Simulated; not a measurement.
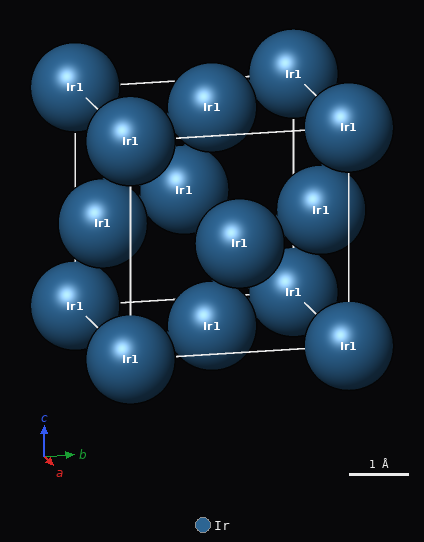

Fig. 1: The input geometry (spheres-only view of the cell 4 times as large as that of the calculation, set on its symmetry axes, seen slightly off an axis; atoms are numbered from 1 in the order of the input). An atom can appear more than once, as a periodic image.

Run report: Ir, single-point calculation

- system: Ir (1 atom in the cell)
- method: DFT, PBEsol, all-electron datasets made for the crystal, spin-polarised

Some settings of this run were made unusual or wrong on purpose. Figures and captions count atoms from 1; the log counts them from 0 in places.

## The input
```yaml
crystal:
  lattice:
    - [0.0, 1.9158328124, 1.9158328124]
    - [1.9158328124, 0.0, 1.9158328124]
    - [1.9158328124, 1.9158328124, 0.0]
  atoms:
    - { symbol: Ir, position: [0.0, 0.0, 0.0] }
kpoints:
  mp_grid: { grid: [19, 19, 19] }
scf:
  occupations: { method: fermi_dirac, width: 0.1 }
  max_iter: 75
hamiltonian:
  xc: pbesol
  pseudopotentials: { kind: all_electron, datasets: crystal }
output:
  forces: true
  stress: true
  eigenvalues: true
magnetization:
  spin_polarized: true
  initial_magnetization: 1
```

Launched with:
```bash
dft run input.yaml --threads 1 --pin off --max-ram 2048MiB --backend cpu --events-out ev --progress --plain --runs-dir out
```

## The program's output
```
hamiltonian.pseudopotentials.datasets: crystal makes datasets for this crystal and solves the spheres of its atoms anew in each pass: cutoff 300.0 eV, the density's 1200.0 eV; recipe f5cc85814a5f.33, for an error of 0.50 meV an atom under PBE, 0.5 meV for the cell; an energy difference from a run of another recipe may be off by several times the error for the cell, under r2SCAN by more, where some 0.1 meV an atom stays at smaller errors; Ir in spheres of 1.355 Å, 17 of its electrons in bands
Engine: dft, aarch64-unknown-linux-gnu
Pseudopotentials: kind: all_electron
Pseudopotential: Ir, paw, valence charge 17, recommended cutoff 300 eV (normal), crystal/all_electron/pbesol/scalar/gaussian/Ir, Koelling and Harmon's equation, gaussian nucleus
Functional definition: PBEsol
  exchange = pbesol_x
  correlation = pbesol_c
a search for the magnetic state begins, with frozen cores and fixed partial waves. It gives no result and prints no iterations
the search for the magnetic state of this step took 9 SCF iterations with frozen cores. It stayed in its first state, in which the spheres begin
Crystal: 1 atoms, lattice volume = 14.064 Å³
Basis set: ecut = 300 eV, 169 PW (Γ), exchange–correlation on 32×32×32 points (8 copies of the dense FFT grid, shifted against one another)
Bands: 13, of which v1, the nominal top of the filled ones, is band 9 counted from 1 (8 counted from 0)
Symmetry: 48 space group operations
Space group: Fm-3m (ITA 225), of the structure as read, at distance tolerance 2.4e-5 Å
Magnetic group: BNS 225.116 (UNI 1618), of the structure as read, at distance tolerance 2.4e-5 Å
k-points: 220 of 6859
Non-local potential: Ir, projectors of the file, l = 0: 2, l = 1: 2, l = 2: 2
PAW form: soft (Blöchl's): semilocal exchange-correlation on the pseudo side does not see the compensation charge
PAW one-centre angular grid: Ir, 590 points (default); XC on its mesh's 1813 points in the sphere
Initial density: read from a saved state, or passed on in memory by an earlier SCF of this step, an earlier step, the calling program or the single point that the run made first
Starting moments: Σ|m| = 1 μB on 1 of 1 site; this step starts from the density that it was given
Initial wavefunctions: pseudopotential atomic-orbital guess
Functional: x = pbesol(κ = 0.804, μ = 0.12345679012345678), c = pbesol(β = 0.046)
iter 1 solved again at ethr=4.99e-6 eV; its pass at ethr=1.00e-1 eV (dr2=8.48e-4 eV) is discarded
SCF iter   1: F=—  HF=-484889.734629 eV  |F-HF|=—  |Δ(HF+E_count)|=         —  Δρ=4.77e-3 (↑4.77e-3 ↓4.77e-3)  dr2=2.58e-3  dr2_m=2.80e-13  M=0.000 μB ∫|m|=0.000 μB  β_m=0.30  ethr=4.99e-6  ⟨swp⟩=4.1  Hψ=36672  notcnv=0
preconditioner: auto → none  [metal: Δε(μ)=0.019 eV  Ē_g=14.452 eV  σ=0.100 eV  W_gap=0.05  n_scr=0 (ndim 8)  ℏωp=29.7 eV  f_vac=0.000  D(μ)=1.09/eV (n_scr^D=14)]
SCF iter   2: F=—  HF=-484889.735012 eV  |F-HF|=—  |Δ(HF+E_count)|=   3.83e-4  Δρ=3.17e-3 (↑3.17e-3 ↓3.17e-3)  dr2=7.60e-4  dr2_m=1.63e-13  M=0.000 μB ∫|m|=0.000 μB  β_m=0.64  ethr=4.99e-6  ⟨swp⟩=2.0  Hψ=9740  notcnv=0
iter 3 solved again at ethr=6.29e-8 eV; its pass at ethr=4.47e-6 eV (dr2=1.07e-5 eV) is discarded
SCF iter   3: F=—  HF=-484889.737602 eV  |F-HF|=—  |Δ(HF+E_count)|=   2.59e-3  Δρ=1.70e-4 (↑1.70e-4 ↓1.70e-4)  dr2=9.70e-6  dr2_m=5.27e-15  M=0.000 μB ∫|m|=0.000 μB  β_m=0.64  ethr=6.29e-8  ⟨swp⟩=2.7  Hψ=22934  notcnv=0
eigensolver tolerance schedule: the retry pair's looser diagonalisation over-reported the residual by 0.10 of it (diagonalisation noise at 0.10 of the residual, at the tolerance the schedule requests for it); recorded, not acted on — ethr = c·dr2/N_el stays at c = 1.0e-1
SCF iter   4: F=—  HF=-484889.737433 eV  |F-HF|=—  |Δ(HF+E_count)|=   1.69e-4  Δρ=1.34e-4 (↑1.34e-4 ↓1.34e-4)  dr2=8.31e-6  dr2_m=1.97e-15  M=0.000 μB ∫|m|=0.000 μB  β_m=0.69  ethr=5.70e-8  ⟨swp⟩=3.0  Hψ=13732  notcnv=0
SCF iter   5: F=—  HF=-484889.737421 eV  |F-HF|=—  |Δ(HF+E_count)|=   1.20e-5  Δρ=4.16e-5 (↑4.16e-5 ↓4.16e-5)  dr2=8.63e-7  dr2_m=5.33e-16  M=0.000 μB ∫|m|=0.000 μB  β_m=0.68  ethr=4.89e-8  ⟨swp⟩=3.0  Hψ=11584  notcnv=0
SCF iter   6: F=-484889.737419 eV  HF=-484889.737419 eV  |F-HF|=1.04e-8  |Δ(HF+E_count)|=   1.50e-6  Δρ=5.46e-6 (↑5.46e-6 ↓5.46e-6)  dr2=1.25e-8  dr2_m=1.82e-16  M=0.000 μB ∫|m|=0.000 μB  ethr=5.07e-9  ⟨swp⟩=3.0  Hψ=11304  notcnv=0
SCF 1 converged in 6 iterations: F = -484889.737425 eV  dr2 = 1.25e-8
  Residual-converged pass: ⟨swp⟩=2.2  Hψ=9586  notcnv=0  max |occ|·‖R‖ = 3.7e-6 eV (tolerance 3.7e-6 eV)  dr2=1.22e-8  dr2_m=1.82e-16  dr2_onsite=1.28e-8  max |Δocc| = 2.4e-9
  greatest PAW one-centre occupation: 0.999 electrons in one spin orbital (limit 2), on the Ir atom at site 0 (counted from 0), in its partial waves of l = 0
WARN: the starting moments were not kept: the SCF closed with an absolute magnetisation of 6.2e-9 μB, where they sum to 1 μB in size (1 site). That is at most 0.1 of that sum. Measured as dr2_m measures the in/out step, that magnetisation stands 2.0e-17 eV from none, at or under the dr2_threshold of 3.1e-8 eV: it is no larger than a step whose dr2_m would equal this threshold. The system may hold no moment; this SCF shows only that its start led to no more than that. This SCF took its magnetisation from a saved state (the deck's checkpoint.read, a session's seed or a resume), or from the single point or search that the run made first, and not from the starting moments. Where the run's atoms have moved since that state, how it is taken is a key of its own (checkpoint.density_extrapolation: follow_atoms, where typed, takes the whole of its magnetisation to them with its atoms, but for some exceptions; the density_extrapolation keyword of a session's seed is the same key). To be rid of a resumed run's state, run its deck in a fresh run directory. To be rid of the state of a single point that the run made first, give starting moments in the input or, where a deck that gives them still makes one, type scf.lower_state_search: off. To try another start, run it without that state. A second SCF, from the converged charge density, with the starting moments and any scf.initial_density.shell_occupations laid on it anew, would have followed, and was not run: the deck does not ask for one (magnetization.retry_lost_moments is false, the default). To let it run, set magnetization.retry_lost_moments: true and run the deck again, where that key's refused combinations let it; where memory then withholds it, that run's warning says so.
SCF converged after 6 iterations
Magnetization: 0.0000 μB (8.5000 up, 8.5000 down)
Absolute magnetization: 0.0000 μB (∫|ρ↑−ρ↓|)
Spin contamination: -0.0099 ħ² per cell (⟨S²⟩ above its minimum at these occupations)
Per-site moments (μB) at R_I (Å): [(5.4711027270638106e-9, 1.117626157945881)]
Free energy (F): -484889.737425 eV
Harris-Foulkes:  -484889.737425 eV  (|F-HF|=1.04e-8)
Internal energy: -484889.703014 eV  (E = F + TS)
E sigma→0 (E₀):  -484889.720220 eV
Entropy (-TS):   -0.034411 eV (-34.411 meV/atom)
Past the cutoff: the bands carry plane waves up to 1.75 times it, of which those up to 1.5 times it add -0.000349 eV an atom, each by itself; the spheres take 0.000260 eV an atom off the energy for waves past 1.75 times it
By the cutoff:   a pressure is off by up to 0.007 GPa (1.2 times the spheres' own share and the shells' term, over an atom's volume, and 0.004 GPa: a bound that held against runs at twice the plane waves)
Past the cutoffs: a stress includes 0.0018 GPa for waves and charges beyond them, in addition to the slope of what the spheres take
In the spheres:  the bands' charges fall short by 3.0e-7 e at most (sound up to 1e-3)
Fermi energy:    32.040574 eV
--- Per-component energies (eV) ---
  E_band       = 23.000752
  E_kinetic    = 257.134306
  E_local      = -727.192084  (includes V_loc(G=0)·N_el)
  E_nonlocal   = 119.283672
  E_hartree    = 438.967371
  E_xc         = -90.481904
  E_vxc        = -116.585589  (∫ρ·V_xc dr)
  E_paw        = -487178.781738  (= ΣΔE_a)
  E_vpaw       = -5168.711099  (= ΣTr[D̂ρ^β])
  E_ewald      = -2489.764782
  E_smearing   = -0.034411  (= −TS)
  E_closure    = 4781.132144  (closes the sum)
  Σ components = -484889.737425   (vs F -484889.737425, Δ=0.00e0)
  The terms above E_closure are by the made datasets' own strengths, without shells solved beside the bands.
--- Forces (eV/Å), atoms counted from 1 ---
  atom   1  Ir    -0.00000000     0.00000000    -0.00000000
  max |Σ_I F_I| component: 5.96e-32 eV/Å
--- Stress (GPa, compression-positive) ---
       -0.044288       0.000000      -0.000000
        0.000000      -0.044288      -0.000000
        0.000000      -0.000000      -0.044288
  P = ⅓ Tr σ = -0.0443 GPa (-0.443 kbar)
--- Band table (eV; the first three rows and the last of 440) ---
  k-point 0 ↑: bands = ["-60.8573", "-17.2966", "-17.2966", "-17.2966", "20.8196", "28.1240", "28.1240", "28.1240", "30.8652", "30.8652", "45.6040"]
  k-point 1 ↑: bands = ["-60.8554", "-17.3195", "-17.2997", "-17.2997", "20.9447", "28.0554", "28.1784", "28.1784", "30.8285", "30.8285", "45.8229"]
  k-point 2 ↑: bands = ["-60.8501", "-17.3852", "-17.3087", "-17.3087", "21.3084", "27.8765", "28.3234", "28.3234", "30.7447", "30.7447", "46.4313"]
  k-point 219 ↓: bands = ["-60.7671", "-17.8479", "-17.8170", "-17.5984", "25.7206", "26.8487", "27.3771", "30.2656", "33.5007", "39.7933", "40.8918"]
```

## What the run reported

| quantity | value |
| --- | --- |
| outcome | converged |
| space group (tolerance 0.01 Å) | Fm-3m (225) |
| electrons in bands | 17 |
| free energy | −484889.7374 eV |
| Fermi energy | 32.041 eV |
| net moment of the cell | 0.00 μB |
| integrated absolute moment | 0.00 μB |
| pressure | −0.04 GPa |
| largest force (length of the vector) | under 0.001 eV/Å |
| hardware | 1 thread of Arm Neoverse V1, 24 GiB of memory available, shared host |
| wall time | 54 s |
| peak memory | 0.73 GiB |

## Remarks

A setting was made wrong on purpose: a spin that needn't suit the system (`magnetization`). It hardly changed the energy here: the run converged to that of the sound run within 1 meV per atom. Warnings of the run: starting moments were lost or changed.
